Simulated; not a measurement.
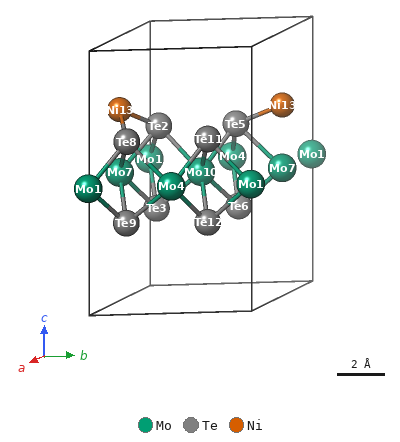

The structure as given in the input (ball-and-stick view of the cell of the calculation, with the vacuum cut short, seen slightly off an axis; atoms are numbered from 1 in the order of the input).

## Run report: NiMo₄Te₈, nudged elastic band (part 1 of 3)

System: NiMo₄Te₈ (slab, 13 atoms in the cell).
Method: DFT PBE, scalar-relativistic, plane waves, PAW, spin-polarised.

It belongs to a series of runs on one base structure; here: band between the two ends. Figures and captions count atoms from 1; the log counts them from 0 in places.

## Input file
```yaml
crystal:
  lattice:
    - [7.1, 0.0, 0.0]
    - [-3.55, 6.14878, 0.0]
    - [0.0, 0.0, 15.15]
  atoms:
    - { symbol: Mo, position: [-0.00314179, -0.00650769, 0.17129108] }
    - { symbol: Te, position: [0.32517324, 0.1757236, 0.29325956] }
    - { symbol: Te, position: [0.33565025, 0.16527955, 0.05400388] }
    - { symbol: Mo, position: [-0.00314698, 0.504051, 0.17129753] }
    - { symbol: Te, position: [0.32518927, 0.6501538, 0.29325938] }
    - { symbol: Te, position: [0.33564228, 0.67105686, 0.05400836] }
    - { symbol: Mo, position: [0.50038807, 0.00054497, 0.1750274] }
    - { symbol: Te, position: [0.85078106, 0.17572659, 0.29325977] }
    - { symbol: Te, position: [0.82985675, 0.16527943, 0.05400288] }
    - { symbol: Mo, position: [0.5074248, 0.50405234, 0.17129828] }
    - { symbol: Te, position: [0.83372284, 0.66721594, 0.29277654] }
    - { symbol: Te, position: [0.83371232, 0.66719716, 0.05008144] }
    - { symbol: Ni, position: [0.50039438, 0.00055445, 0.35811708] }
magnetization:
  spin_polarized: true
basis:
  ecutwfc: 420.0
kpoints:
  mp_grid: { grid: [2, 2, 1] }
hamiltonian:
  xc: pbe
scf:
  occupations: { method: gaussian, width: 0.05 }
  lower_state_search: "off"
neb:
  images: 5
  f_tol: 0.05
  initial_path: idpp
  max_iterations: 80
  final_atoms:
    - { symbol: Mo, position: [-0.01782076, 0.01782076, 0.1819898] }
    - { symbol: Te, position: [0.34046066, 0.18092134, 0.30575163] }
    - { symbol: Te, position: [0.33275618, 0.16551237, 0.06579148] }
    - { symbol: Mo, position: [-0.01782075, 0.46435849, 0.1819898] }
    - { symbol: Te, position: [0.34046068, 0.65953935, 0.30575163] }
    - { symbol: Te, position: [0.33275619, 0.66724384, 0.06579148] }
    - { symbol: Mo, position: [0.5356415, 0.01782076, 0.1819898] }
    - { symbol: Te, position: [0.83333331, 0.16666667, 0.31206891] }
    - { symbol: Te, position: [0.83333331, 0.16666667, 0.04921986] }
    - { symbol: Mo, position: [0.5, 0.50000001, 0.18187357] }
    - { symbol: Te, position: [0.81907866, 0.65953935, 0.30575163] }
    - { symbol: Te, position: [0.83448763, 0.66724384, 0.06579148] }
    - { symbol: Ni, position: [0.16666666, -0.16666667, 0.22396173] }
  order_check: true
```

Run on 4 threads of AMD EPYC (Zen 5), 16 GiB of memory available, shared host.

Command:
```bash
dft run input.yaml --threads 4 --pin off --max-ram 10240MiB --backend cpu --events-out ev --progress --plain --runs-dir out
```

## Output
```
Warning: neb: disabling space-group detection — the band's intermediate images generally break the endpoint symmetry, so no spatial operation reduces the k-mesh or symmetrises the density, except that a semilocal band can use its path's symmetry ahead of convergence; time reversal is kept, so that k and −k are solved as one point where they differ and the mesh holds both, and exact exchange and, on two spinor components, a DFT+U term hold to it where the run has them: on two components no moment then forms, and a state that bears one, which a typed moment (crystal.atoms[].spin; refused beside efield: under a hybrid functional) reaches, can lie lower, under hf by electronvolts; crystal.symmetry.detect: false (a key that needs symmetry detection or time reversal refuses this as the deck is read) with time_reversal: false beside it drops time reversal too
Engine: dft, x86_64-unknown-linux-gnu
Pseudopotentials: kind: paw
Pseudopotential: Mo, paw, valence charge 14, recommended cutoff 420 eV (normal), Mo.paw
Pseudopotential: Te, paw, valence charge 16, recommended cutoff 420 eV (normal), Te.paw
Pseudopotential: Ni, paw, valence charge 18, recommended cutoff 420 eV (normal), Ni.paw
Functional definition: PBE
  parameter kappa = 0.804
  parameter beta = 0.06672455060314922
  exchange = pbe_x(kappa = kappa, mu = beta*pi^2/3)
  correlation = pbe_c(beta = beta)
parallel-image band execution: 4 concurrent image workers
NEB image 0
Crystal: 13 atoms, lattice volume = 661.394 Å³
Basis set: ecut = 420 eV, 12945 PW (Γ), exchange–correlation on 96×96×216 points (8 copies of the dense FFT grid, shifted against one another)
Bands: 122, of which v1, the nominal top of the filled ones, is band 101 counted from 1 (100 counted from 0)
Symmetry: 1 space group operations
k-points: 4
Non-local potential: Mo, projectors of the file, l = 0: 3, l = 1: 2, l = 2: 2, l = 3: 1
Non-local potential: Te, projectors of the file, l = 0: 2, l = 1: 2, l = 2: 2, l = 3: 2
Non-local potential: Ni, projectors of the file, l = 0: 3, l = 1: 2, l = 2: 3, l = 3: 1
PAW form: soft (Blöchl's): semilocal exchange-correlation on the pseudo side does not see the compensation charge
PAW one-centre angular grid: Mo, 590 points (default); XC on 64 Gauss nodes
PAW one-centre angular grid: Te, 590 points (default); XC on 64 Gauss nodes
PAW one-centre angular grid: Ni, 590 points (default); XC on 64 Gauss nodes
Initial density: superposition of atomic densities (neutral atoms: chi_scale 0, normalization atom)
Initial wavefunctions: pseudopotential atomic-orbital guess
Functional: x = pbe(κ = 0.804, μ = 0.2195149727645171), c = pbe(β = 0.06672455060314922)
SCF iter   1: F=—  HF=-81511.257163 eV  |F-HF|=—  |Δ(HF+E_count)|=         —  Δρ=3.44e-2 (↑3.44e-2 ↓3.44e-2)  dr2=3.59e1  dr2_m=0.00e0  M=0.000 μB ∫|m|=0.000 μB  β_m=0.30  ethr=3.10e-3  ⟨swp⟩=8.8  Hψ=2085  notcnv=0  defer=5
preconditioner: auto → Resta (q_TF=auto, 2.239 Å⁻¹)  ε∞=3.9  [insulator: Δε(μ)=1.322 eV  Ē_g=7.647 eV  σ=0.050 eV  W_gap=1.00  n_scr=136 (ndim 8)  ℏωp=13.1 eV  f_vac=0.501  D(μ)=0.00/eV (n_scr^D=0)  ε∞_Penn≈3.9  vacuum switching on, ρ_ref=4.2e-3 e/Å³]
spin=Collinear: Resta preconditioning applied to the charge; magnetization (m = ρ↑ − ρ↓) channel mixes plain (no charge-response kernel on spin).
SCF iter   2: F=—  HF=-81508.636195 eV  |F-HF|=—  |Δ(HF+E_count)|=    2.62e0  Δρ=5.77e-2 (↑5.77e-2 ↓5.77e-2)  dr2=1.06e2  dr2_m=0.00e0  M=0.000 μB ∫|m|=0.000 μB  β_m=0.18  ethr=3.10e-3  ⟨swp⟩=4.0  Hψ=1035  notcnv=0  defer=66  recentre
SCF iter   3: F=—  HF=-81507.921646 eV  |F-HF|=—  |Δ(HF+E_count)|=   7.15e-1  Δρ=2.48e-2 (↑2.48e-2 ↓2.48e-2)  dr2=1.90e1  dr2_m=0.00e0  M=0.000 μB ∫|m|=0.000 μB  β_m=0.11  ethr=3.10e-3  ⟨swp⟩=3.0  Hψ=1031  notcnv=0  defer=62
SCF iter   4: F=—  HF=-81505.983300 eV  |F-HF|=—  |Δ(HF+E_count)|=    1.94e0  Δρ=1.17e-2 (↑1.17e-2 ↓1.17e-2)  dr2=5.19e0  dr2_m=0.00e0  M=0.000 μB ∫|m|=0.000 μB  β_m=0.19  ethr=3.10e-3  ⟨swp⟩=2.0  Hψ=651  notcnv=0  defer=66
SCF iter   5: F=—  HF=-81505.514923 eV  |F-HF|=—  |Δ(HF+E_count)|=   4.68e-1  Δρ=1.73e-2 (↑1.73e-2 ↓1.73e-2)  dr2=9.55e0  dr2_m=0.00e0  M=0.000 μB ∫|m|=0.000 μB  β_m=0.39  ethr=2.57e-3  ⟨swp⟩=4.2  Hψ=602  notcnv=0  defer=66
SCF iter   6: F=—  HF=-81505.373290 eV  |F-HF|=—  |Δ(HF+E_count)|=   1.42e-1  Δρ=1.76e-2 (↑1.76e-2 ↓1.76e-2)  dr2=9.99e0  dr2_m=0.00e0  M=0.000 μB ∫|m|=0.000 μB  β_m=0.50  ethr=2.57e-3  ⟨swp⟩=3.5  Hψ=587  notcnv=0  defer=48
SCF iter   7: F=—  HF=-81505.085614 eV  |F-HF|=—  |Δ(HF+E_count)|=   2.88e-1  Δρ=6.73e-3 (↑6.73e-3 ↓6.73e-3)  dr2=1.70e0  dr2_m=0.00e0  M=0.000 μB ∫|m|=0.000 μB  β_m=0.44  ethr=2.57e-3  ⟨swp⟩=2.8  Hψ=503  notcnv=0  defer=48
SCF iter   8: F=—  HF=-81505.012474 eV  |F-HF|=—  |Δ(HF+E_count)|=   7.31e-2  Δρ=1.79e-3 (↑1.79e-3 ↓1.79e-3)  dr2=1.38e-1  dr2_m=0.00e0  M=0.000 μB ∫|m|=0.000 μB  β_m=0.42  ethr=8.42e-4  ⟨swp⟩=2.0  Hψ=568  notcnv=0  defer=63
SCF iter   9: F=—  HF=-81505.006765 eV  |F-HF|=—  |Δ(HF+E_count)|=   5.71e-3  Δρ=1.30e-3 (↑1.30e-3 ↓1.30e-3)  dr2=4.73e-2  dr2_m=0.00e0  M=0.000 μB ∫|m|=0.000 μB  β_m=0.40  ethr=6.84e-5  ⟨swp⟩=2.0  Hψ=567  notcnv=0  defer=64
SCF iter  10: F=—  HF=-81505.004207 eV  |F-HF|=—  |Δ(HF+E_count)|=   2.56e-3  Δρ=1.45e-4 (↑1.45e-4 ↓1.45e-4)  dr2=1.18e-3  dr2_m=0.00e0  M=0.000 μB ∫|m|=0.000 μB  β_m=0.41  ethr=2.34e-5  ⟨swp⟩=2.0  Hψ=548  notcnv=0  defer=64
SCF iter  11: F=—  HF=-81505.004542 eV  |F-HF|=—  |Δ(HF+E_count)|=   3.35e-4  Δρ=4.31e-4 (↑4.31e-4 ↓4.31e-4)  dr2=6.03e-3  dr2_m=0.00e0  M=0.000 μB ∫|m|=0.000 μB  β_m=0.41  ethr=5.84e-7  ⟨swp⟩=2.8  Hψ=598  notcnv=0  defer=64
SCF iter  12: F=—  HF=-81505.004368 eV  |F-HF|=—  |Δ(HF+E_count)|=   1.75e-4  Δρ=2.20e-4 (↑2.20e-4 ↓2.20e-4)  dr2=1.94e-3  dr2_m=0.00e0  M=0.000 μB ∫|m|=0.000 μB  β_m=0.33  ethr=5.84e-7  ⟨swp⟩=2.0  Hψ=550  notcnv=0  defer=64
SCF iter  13: F=—  HF=-81505.004284 eV  |F-HF|=—  |Δ(HF+E_count)|=   8.36e-5  Δρ=1.31e-4 (↑1.31e-4 ↓1.31e-4)  dr2=5.03e-4  dr2_m=0.00e0  M=0.000 μB ∫|m|=0.000 μB  β_m=0.55  ethr=5.84e-7  ⟨swp⟩=2.0  Hψ=489  notcnv=0  defer=64
SCF iter  14: F=—  HF=-81505.004264 eV  |F-HF|=—  |Δ(HF+E_count)|=   1.97e-5  Δρ=3.98e-5 (↑3.98e-5 ↓3.98e-5)  dr2=4.82e-5  dr2_m=0.00e0  M=0.000 μB ∫|m|=0.000 μB  β_m=0.54  ethr=2.49e-7  ⟨swp⟩=2.0  Hψ=496  notcnv=0  defer=64
SCF iter  15: F=—  HF=-81505.004680 eV  |F-HF|=—  |Δ(HF+E_count)|=   4.15e-4  Δρ=1.42e-5 (↑1.42e-5 ↓1.42e-5)  dr2=7.67e-6  dr2_m=0.00e0  M=0.000 μB ∫|m|=0.000 μB  β_m=0.49  ethr=2.39e-8  ⟨swp⟩=2.0  Hψ=605  notcnv=0  defer=66
SCF iter  16: F=—  HF=-81505.004678 eV  |F-HF|=—  |Δ(HF+E_count)|=   1.20e-6  Δρ=1.17e-5 (↑1.17e-5 ↓1.17e-5)  dr2=3.67e-6  dr2_m=0.00e0  M=0.000 μB ∫|m|=0.000 μB  β_m=0.43  ethr=3.79e-9  ⟨swp⟩=2.0  Hψ=564  notcnv=0  defer=66
SCF iter  17: F=—  HF=-81505.004678 eV  |F-HF|=—  |Δ(HF+E_count)|=   3.09e-7  Δρ=2.03e-6 (↑2.03e-6 ↓2.03e-6)  dr2=1.81e-7  dr2_m=0.00e0  M=0.000 μB ∫|m|=0.000 μB  β_m=0.45  ethr=1.82e-9  ⟨swp⟩=2.0  Hψ=496  notcnv=0  defer=66
SCF iter  18: F=—  HF=-81505.004678 eV  |F-HF|=—  |Δ(HF+E_count)|=   1.89e-8  Δρ=1.37e-6 (↑1.37e-6 ↓1.37e-6)  dr2=1.26e-7  dr2_m=0.00e0  M=0.000 μB ∫|m|=0.000 μB  β_m=0.38  ethr=4.95e-11  ⟨swp⟩=4.0  Hψ=1397  notcnv=0
SCF iter  19: F=-81505.004678 eV  HF=-81505.004678 eV  |F-HF|=7.45e-9  |Δ(HF+E_count)|=   1.27e-9  Δρ=8.30e-7 (↑8.30e-7 ↓8.30e-7)  dr2=3.08e-8  dr2_m=0.00e0  M=0.000 μB ∫|m|=0.000 μB  ethr=4.95e-11  ⟨swp⟩=3.5  Hψ=1317  notcnv=0
SCF 1 converged in 19 iterations: F = -81505.004678 eV  dr2 = 3.08e-8
  greatest PAW one-centre occupation: 1.002 electrons in one spin orbital (limit 2), on the Ni atom at site 12 (counted from 0), in its partial waves of l = 1
NSCF: frozen V_eff on 4 k-points
NEB image 6
SCF iter   1: F=—  HF=-81511.988953 eV  |F-HF|=—  |Δ(HF+E_count)|=         —  Δρ=3.10e-2 (↑3.10e-2 ↓3.10e-2)  dr2=3.42e1  dr2_m=0.00e0  M=0.000 μB ∫|m|=0.000 μB  β_m=0.30  ethr=3.10e-3  ⟨swp⟩=8.5  Hψ=2130  notcnv=0  defer=10
preconditioner: auto → Resta (q_TF=auto, 2.239 Å⁻¹)  ε∞=3.8  [insulator: Δε(μ)=0.656 eV  Ē_g=7.779 eV  σ=0.050 eV  W_gap=1.00  n_scr=136 (ndim 8)  ℏωp=13.1 eV  f_vac=0.511  D(μ)=0.00/eV (n_scr^D=0)  ε∞_Penn≈3.8  vacuum switching on, ρ_ref=4.4e-3 e/Å³]
spin=Collinear: Resta preconditioning applied to the charge; magnetization (m = ρ↑ − ρ↓) channel mixes plain (no charge-response kernel on spin).
SCF iter   2: F=—  HF=-81508.377060 eV  |F-HF|=—  |Δ(HF+E_count)|=    3.61e0  Δρ=3.38e-2 (↑3.38e-2 ↓3.38e-2)  dr2=2.28e1  dr2_m=0.00e0  M=0.000 μB ∫|m|=0.000 μB  β_m=0.24  ethr=3.10e-3  ⟨swp⟩=4.5  Hψ=1052  notcnv=0  defer=63
SCF iter   3: F=—  HF=-81507.137377 eV  |F-HF|=—  |Δ(HF+E_count)|=    1.24e0  Δρ=1.41e-2 (↑1.41e-2 ↓1.41e-2)  dr2=8.29e0  dr2_m=0.00e0  M=0.000 μB ∫|m|=0.000 μB  β_m=0.29  ethr=3.10e-3  ⟨swp⟩=2.8  Hψ=1019  notcnv=0  defer=51
SCF iter   4: F=—  HF=-81505.966339 eV  |F-HF|=—  |Δ(HF+E_count)|=    1.17e0  Δρ=7.12e-3 (↑7.12e-3 ↓7.12e-3)  dr2=1.07e0  dr2_m=0.00e0  M=0.000 μB ∫|m|=0.000 μB  β_m=0.27  ethr=3.10e-3  ⟨swp⟩=2.0  Hψ=638  notcnv=0  defer=51
[...]
  greatest PAW one-centre occupation: 1.001 electrons in one spin orbital (limit 2), on the Ni atom at site 12 (counted from 0), in its partial waves of l = 1
NSCF: frozen V_eff on 4 k-points
NEB end point (image 0): max|allowed force component| = 1.980e-2 eV/Å (the criterion of neb.relax_end_points is 1.000e-2)
NEB end point (image 6): max|allowed force component| = 2.687e-2 eV/Å (the criterion of neb.relax_end_points is 1.000e-2)
NEB image 1
preconditioner: auto → Resta (q_TF=auto, 2.239 Å⁻¹)  ε∞=3.9  [insulator: Δε(μ)=1.265 eV  Ē_g=7.684 eV  σ=0.050 eV  W_gap=1.00  n_scr=136 (ndim 8)  ℏωp=13.1 eV  f_vac=0.504  D(μ)=0.00/eV (n_scr^D=0)  ε∞_Penn≈3.9  vacuum switching on, ρ_ref=4.3e-3 e/Å³]
spin=Collinear: Resta preconditioning applied to the charge; magnetization (m = ρ↑ − ρ↓) channel mixes plain (no charge-response kernel on spin).
NEB image 2
preconditioner: auto → Resta (q_TF=auto, 2.239 Å⁻¹)  ε∞=3.9  [insulator: Δε(μ)=1.077 eV  Ē_g=7.719 eV  σ=0.050 eV  W_gap=1.00  n_scr=136 (ndim 8)  ℏωp=13.1 eV  f_vac=0.506  D(μ)=0.00/eV (n_scr^D=0)  ε∞_Penn≈3.9  vacuum switching on, ρ_ref=4.3e-3 e/Å³]
spin=Collinear: Resta preconditioning applied to the charge; magnetization (m = ρ↑ − ρ↓) channel mixes plain (no charge-response kernel on spin).
NEB image 3
preconditioner: auto → Resta (q_TF=auto, 2.239 Å⁻¹)  ε∞=3.9  [insulator: Δε(μ)=0.951 eV  Ē_g=7.744 eV  σ=0.050 eV  W_gap=1.00  n_scr=136 (ndim 8)  ℏωp=13.1 eV  f_vac=0.507  D(μ)=0.00/eV (n_scr^D=0)  ε∞_Penn≈3.9  vacuum switching on, ρ_ref=4.3e-3 e/Å³]
spin=Collinear: Resta preconditioning applied to the charge; magnetization (m = ρ↑ − ρ↓) channel mixes plain (no charge-response kernel on spin).
NEB image 4
preconditioner: auto → Resta (q_TF=auto, 2.239 Å⁻¹)  ε∞=3.8  [insulator: Δε(μ)=0.802 eV  Ē_g=7.750 eV  σ=0.050 eV  W_gap=1.00  n_scr=136 (ndim 8)  ℏωp=13.1 eV  f_vac=0.508  D(μ)=0.00/eV (n_scr^D=0)  ε∞_Penn≈3.8  vacuum switching on, ρ_ref=4.4e-3 e/Å³]
spin=Collinear: Resta preconditioning applied to the charge; magnetization (m = ρ↑ − ρ↓) channel mixes plain (no charge-response kernel on spin).
NEB image 5
preconditioner: auto → Resta (q_TF=auto, 2.239 Å⁻¹)  ε∞=3.8  [insulator: Δε(μ)=0.736 eV  Ē_g=7.752 eV  σ=0.050 eV  W_gap=1.00  n_scr=136 (ndim 8)  ℏωp=13.1 eV  f_vac=0.509  D(μ)=0.00/eV (n_scr^D=0)  ε∞_Penn≈3.8  vacuum switching on, ρ_ref=4.4e-3 e/Å³]
spin=Collinear: Resta preconditioning applied to the charge; magnetization (m = ρ↑ − ρ↓) channel mixes plain (no charge-response kernel on spin).
NEB iter   1: max|band force component| = 2.601e0 eV/Å  barrier→ = 2.2060 eV  barrier← = 2.9725 eV  Δτ_max = 0.2000 Å  (132 SCF iters)
  M     (μB):  +0.0000  +0.0000  +0.0000  +0.0000  +0.0000  +0.0000  +0.0000
  M_abs (μB):   0.0000   0.0000   0.0000   0.0000   0.0000   0.0000   0.0000
NEB image 1
Initial density: handed on by an earlier stage of this run
Initial wavefunctions: those handed on with the density
preconditioner: auto → Resta (q_TF=auto, 2.239 Å⁻¹)  ε∞=4.6  [insulator: Δε(μ)=0.907 eV  Ē_g=6.876 eV  σ=0.050 eV  W_gap=1.00  n_scr=136 (ndim 8)  ℏωp=13.1 eV  f_vac=0.514  D(μ)=0.00/eV (n_scr^D=0)  ε∞_Penn≈4.6  vacuum switching on, ρ_ref=3.4e-3 e/Å³]
spin=Collinear: Resta preconditioning applied to the charge; magnetization (m = ρ↑ − ρ↓) channel mixes plain (no charge-response kernel on spin).
NEB image 2
preconditioner: auto → Resta (q_TF=auto, 2.239 Å⁻¹)  ε∞=4.6  [insulator: Δε(μ)=0.678 eV  Ē_g=6.895 eV  σ=0.050 eV  W_gap=1.00  n_scr=136 (ndim 8)  ℏωp=13.1 eV  f_vac=0.516  D(μ)=0.00/eV (n_scr^D=0)  ε∞_Penn≈4.6  vacuum switching on, ρ_ref=3.4e-3 e/Å³]
spin=Collinear: Resta preconditioning applied to the charge; magnetization (m = ρ↑ − ρ↓) channel mixes plain (no charge-response kernel on spin).
NEB image 3
preconditioner: auto → Resta (q_TF=auto, 2.239 Å⁻¹)  ε∞=4.5  [insulator: Δε(μ)=0.611 eV  Ē_g=6.954 eV  σ=0.050 eV  W_gap=1.00  n_scr=136 (ndim 8)  ℏωp=13.1 eV  f_vac=0.518  D(μ)=0.00/eV (n_scr^D=0)  ε∞_Penn≈4.5  vacuum switching on, ρ_ref=3.5e-3 e/Å³]
spin=Collinear: Resta preconditioning applied to the charge; magnetization (m = ρ↑ − ρ↓) channel mixes plain (no charge-response kernel on spin).
NEB image 4
preconditioner: auto → Resta (q_TF=auto, 2.239 Å⁻¹)  ε∞=4.4  [insulator: Δε(μ)=0.863 eV  Ē_g=7.043 eV  σ=0.050 eV  W_gap=1.00  n_scr=136 (ndim 8)  ℏωp=13.1 eV  f_vac=0.522  D(μ)=0.00/eV (n_scr^D=0)  ε∞_Penn≈4.4  vacuum switching on, ρ_ref=3.6e-3 e/Å³]
spin=Collinear: Resta preconditioning applied to the charge; magnetization (m = ρ↑ − ρ↓) channel mixes plain (no charge-response kernel on spin).
NEB image 5
preconditioner: auto → Resta (q_TF=auto, 2.239 Å⁻¹)  ε∞=4.4  [insulator: Δε(μ)=0.855 eV  Ē_g=7.073 eV  σ=0.050 eV  W_gap=1.00  n_scr=136 (ndim 8)  ℏωp=13.1 eV  f_vac=0.523  D(μ)=0.00/eV (n_scr^D=0)  ε∞_Penn≈4.4  vacuum switching on, ρ_ref=3.6e-3 e/Å³]
spin=Collinear: Resta preconditioning applied to the charge; magnetization (m = ρ↑ − ρ↓) channel mixes plain (no charge-response kernel on spin).
NEB iter   2: max|band force component| = 1.639e0 eV/Å  barrier→ = 1.8119 eV  barrier← = 2.5783 eV  Δτ_max = 0.1841 Å  (75 SCF iters)
[... from here on the SCF iterations and repeated set-up lines of each step are left out, up to the last step ...]
NEB image 1
NEB image 2
NEB image 3
NEB image 4
NEB image 5
NEB iter   3: max|band force component| = 1.069e0 eV/Å  barrier→ = 1.2925 eV  barrier← = 2.0590 eV  Δτ_max = 0.1920 Å  (69 SCF iters)
NEB image 1
NEB image 2
NEB image 3
NEB image 4
NEB image 5
NEB iter   4: max|band force component| = 9.992e-1 eV/Å  barrier→ = 1.1102 eV  barrier← = 1.8767 eV  Δτ_max = 0.1936 Å  (67 SCF iters)
NEB image 1
NEB image 2
NEB image 3
NEB image 4
NEB image 5
NEB iter   5: max|band force component| = 5.572e-1 eV/Å  barrier→ = 0.9927 eV  barrier← = 1.7591 eV  Δτ_max = 0.1359 Å  (72 SCF iters)
NEB image 1
NEB image 2
NEB image 3
NEB image 4
NEB image 5
NEB iter   6: max|band force component| = 2.595e-1 eV/Å  barrier→ = 0.9417 eV  barrier← = 1.7082 eV  CI = image 2  Δτ_max = 0.1627 Å  (65 SCF iters)
NEB image 1
NEB image 2
NEB image 3
NEB image 4
NEB image 5
NEB iter   7: max|band force component| = 1.920e-1 eV/Å  barrier→ = 0.9530 eV  barrier← = 1.7195 eV  CI = image 2  Δτ_max = 0.1094 Å  (70 SCF iters)
NEB image 1
NEB image 2
NEB image 3
NEB image 4
```

The PBE path search behind this (13 atoms in its input) needed 3.7 min on 4 threads of AMD EPYC 9R45 (Zen 5). The machine was shared, so the time is rough. The program was a development build.
